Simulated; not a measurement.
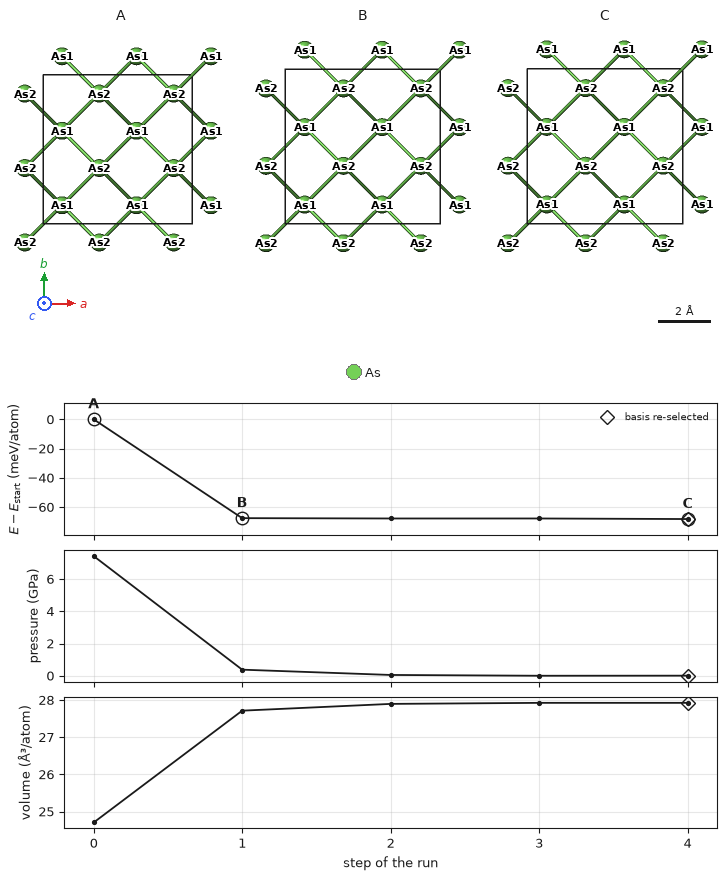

Frames of a relaxation of a crystal of As (a generated structure, set up in Fd-3m), marked on the history of the run. A ball-and-stick model of the conventional cell (4 times the calculation's cell), seen along the c axis. Lengths and directions refer to the drawn axes.

Phase: diamond.

Theory: DFT, r2SCAN, plane waves (500 eV) with PAW, scalar-relativistic. (plane-wave cutoff 500 eV; k-point mesh 9 × 9 × 9; occupations fermi dirac; smearing width 0.1 eV; no spin polarisation; cell and atoms relaxed; force threshold 0.01 eV/Å; at most 60 steps)

**Describe the path.**

After 3 accepted moves (4 points after the start) the energy has fallen by 68.2 meV per atom. All forces vanish by symmetry, so only the cell relaxes. Pressure: 7.42 GPa at the start and 0.01 GPa at the end. The SCF was repeated once at an unchanged geometry on a basis and grid sized afresh for the cell, which shifted the energy by 0.4 meV per atom at most. The atoms keep their places relative to the cell (all moves are under 0.005 Å). The drawn cell changes as follows: a = b = c 5.825 → 6.068 Å (+4.2 %); the volume changes by +13.0 %. Some distances before and after: As1–As2 2.522 → 2.627 Å. The space group stays Fd-3m (No. 227). Energy changes below include the shifts from bases selected anew. From step 0 to 1: volume +12.2 %, energy −67.6 meV per atom. From step 1 to 4: volume +0.8 %, energy −0.6 meV per atom.

```json
{"step": "0", "E − E(0), meV/atom": "0.00", "pressure, GPa": "7.42", "volume, Å³/atom": "24.706", "note": ""}
{"step": "1", "E − E(0), meV/atom": "-67.58", "pressure, GPa": "0.38", "volume, Å³/atom": "27.715", "note": ""}
{"step": "2", "E − E(0), meV/atom": "-67.80", "pressure, GPa": "0.05", "volume, Å³/atom": "27.897", "note": ""}
{"step": "3", "E − E(0), meV/atom": "-67.80", "pressure, GPa": "0.00", "volume, Å³/atom": "27.925", "note": ""}
{"step": "4", "E − E(0), meV/atom": "-68.19", "pressure, GPa": "0.01", "volume, Å³/atom": "27.925", "note": "same geometry, new basis"}
```

The r2SCAN relaxation behind this (2 atoms in its input) took 35 s on one thread of Intel Xeon Platinum 8259CL (Skylake/Cascade Lake). Command: `dft run input.yaml --threads 1 --pin off --max-ram 3584MiB --backend cpu --events-out ev --progress --plain --runs-dir out`. The host was shared, so the time is rough. The program was a development build.
